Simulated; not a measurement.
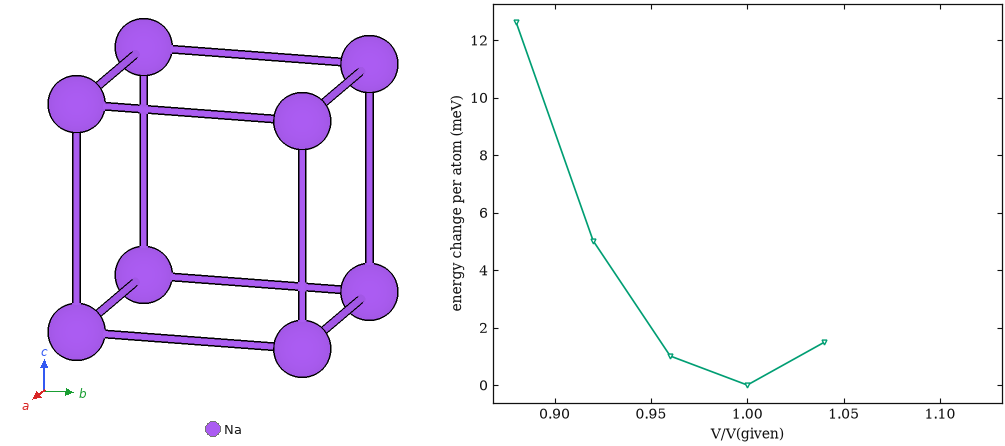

The plot gives the computed energy change per atom against V/V(given) for Na, space group Pm-3m (No. 221). The conventional cell is drawn beside the plot.

Cell as given: a = 3.418 Å, b = 3.418 Å, c = 3.418 Å, α = 90.00°, β = 90.00°, γ = 90.00°; 1 atom.

How it was computed, with an electronic-structure code: plane-wave DFT, scalar-relativistic PAW made under PBE with cores redone for the functional, no dispersion; the given relaxed cell is scaled uniformly, energy at zero smearing counts from the unscaled cell, pressure at the given Fermi-Dirac smearing is positive in compression. Level: r2SCAN, no spin polarisation.

wave cutoff 500 eV; smearing width 0.1 eV; k mesh 10×10×10.

V(given) is 39.94 Å³/atom.

The points at V/V(given) 1.08 and 1.12 are left out of the plot. What values does the calculation give there?

| V/V(given) | energy change per atom (meV) |
| --- | --- |
| 1.08 | 5.05 |
| 1.12 | 10.36 |

Cost: 7 timed runs behind this (r2SCAN equation of state) needed 3 to 7.3 s of wall time each (median 5.1 s), on one thread of Intel Xeon Platinum 8259CL (Skylake/Cascade Lake). The hosts were shared, so the times are rough. The program was a development build.
